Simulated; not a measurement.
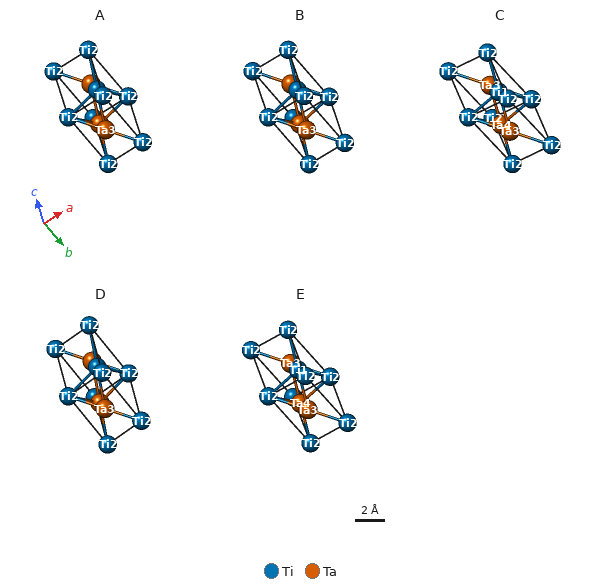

5 geometries from one relaxation of crystalline TaTi (a generated structure, set up in I4_1/amd) (coarse preliminary run), in shuffled order. A ball-and-stick model of the cell of the calculation, seen from a free direction.

Method: DFT PBE, scalar-relativistic, plane waves, PAW. Set-up: plane-wave cutoff 420 eV; k-point mesh 6 × 6 × 6; occupations gaussian; smearing width 0.1 eV; no spin polarisation; cell and atoms relaxed; force threshold 0.04 eV/Å; at most 70 steps.

Question: Order the frames from highest to lowest energy.

Answer: D, A, B, E, C. They are steps 0, 1, 2, 3, 8, at +104 meV per atom, +42.6 meV per atom, +24.1 meV per atom, +9.3 meV per atom relative to the last. No atom moves by more than 0.005 Å relative to the cell. Cell: a = b = c 4.608 → 4.627 Å (+0.4 %), α 112.2° → 119.1°, β 112.2° → 119.1°, γ 104.1° → 91.5°. Volume −5.2 %. Some distances before and after: Ti1–Ta4 2.833 → 3.227 Å, Ti1–Ta3 2.934 → 2.846 Å, Ta3–Ta4 2.934 → 2.846 Å, Ti1–Ti2 2.934 → 2.846 Å. The space group stays I4_1/amd (No. 141). Over 6 accepted moves (8 points after the start) the energy falls by 104 meV per atom. All forces vanish by symmetry, so only the cell relaxes. The pressure goes from −6.05 to 0.05 GPa. The SCF was repeated twice at an unchanged geometry on a basis and grid sized afresh for the cell, which shifted the energy by 1.1 meV per atom at most. Cost: 20 s on 1 thread of Intel(R) Xeon(R) 6975P-C (Granite Rapids) (shared host), peak memory 0.46 GiB.
